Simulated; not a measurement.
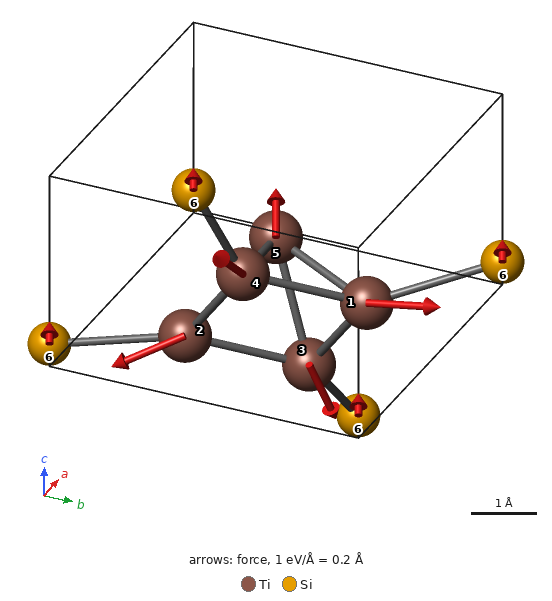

Starting geometry of solid Ti$_{5}$Si (a generated structure, set up in P4mm) (coarse preliminary run) with the computed forces as red arrows. A ball-and-stick model of the cell of the calculation, seen from a free direction.

Theory: DFT PBE, scalar-relativistic, plane waves, PAW. (plane-wave cutoff 420 eV; k-point mesh 4 × 4 × 6; occupations gaussian; smearing width 0.1 eV; no spin polarisation; cell and atoms relaxed; force threshold 0.04 eV/Å; at most 70 steps)

Question: Is this structure relaxed? If not, where do the atoms go?

Answer: It isn't relaxed: the largest force vector, on Ti atoms, is 6.28 eV/Å. The final displacements follow the starting forces only in part (cosine between the two patterns 0.77). The atom that moves furthest relative to the cell is Si6 (0.94 Å along +c). Largest moves by element: Si 0.94 Å, Ti 0.53 Å. The volume changes by +22.5 %, with a = b 5.260 → 6.381 Å (+21.3 %), c 3.384 → 2.817 Å (−16.8 %). Among the contacts that change: Ti1–Ti2 2.985 → 4.570 Å, Ti1–Si6 3.809 → 2.635 Å, Ti1–Ti3 2.110 → 3.231 Å, Ti1–Ti5 2.089 → 2.684 Å. New near contacts form: Ti1–Si6 (3.81 → 2.64 Å), Ti2–Si6 (3.81 → 2.64 Å), Ti3–Si6 (3.81 → 2.64 Å), Ti4–Si6 (3.81 → 2.64 Å). Near contacts open: Ti1–Ti3 (2.11 → 3.23 Å), Ti1–Ti4 (2.11 → 3.23 Å), Ti2–Ti3 (2.11 → 3.23 Å), Ti2–Ti4 (2.11 → 3.23 Å). Among the angles between lasting bonds that change: Ti1–Si6–Ti2 164.9° → 115.4°, Ti5–Ti2–Si6 135.3° → 179.3°, Ti5–Ti2–Ti5 96.6° → 63.3°. The space group (tolerance 0.01 Å) goes from P4mm (No. 99) to P4/mmm (No. 123). Over 14 accepted moves (17 points after the start) the energy falls by 2337 meV per atom. The largest force component goes from 4.4 to 0.0099 eV/Å. Pressure: 55.09 GPa at the start and 0.10 GPa at the end. The line search rejected the trial step at point 11 of the run, counted from 0. At 2 points the geometry stayed and the basis and grid were re-selected for the new cell (energy shift of 29.6 meV per atom at most each time). The run took 53 s on 1 thread of AMD EPYC 9R45 96-Core Processor (Zen 5) (shared host), peak memory 0.46 GiB.
